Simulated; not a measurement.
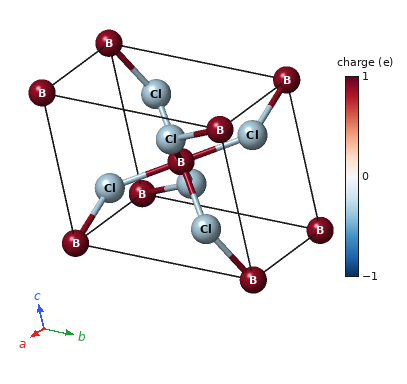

The crystal in a ball-and-stick representation, seen slightly off an axis. One simulation cell is framed, with atoms on its boundary repeated. The atoms of this BCl₃ cell are coloured by their Bader charge.

All computed values are from the program, DFT, PAW plane waves, PBE. Settings: wavefunction cutoff 420 eV, a 5×5×5 grid in reciprocal space, Gaussian smearing of 0.011 eV, no spin polarisation. The pressure of the cell is -12 GPa.

Question: Summarise the charge transfer.

Answer: Most positive: B; most negative: Cl. Charges: about B +0.9 e; Cl -0.3 e.

What is drawn is a generated cell, made by putting these elements into a known structure type (the compound may or may not exist in this form); it hasn't been relaxed. A calculation with the program used it as input.

At this level of theory the cell isn't at rest (stretched, at -12 GPa and force components up to 1.0 eV/Å), so its distances can differ from those at equilibrium, the more so the softer the solid.

The run behind this (8 atoms in its input) took 44 s of wall time on one thread (processor not recorded). The program was a development build.
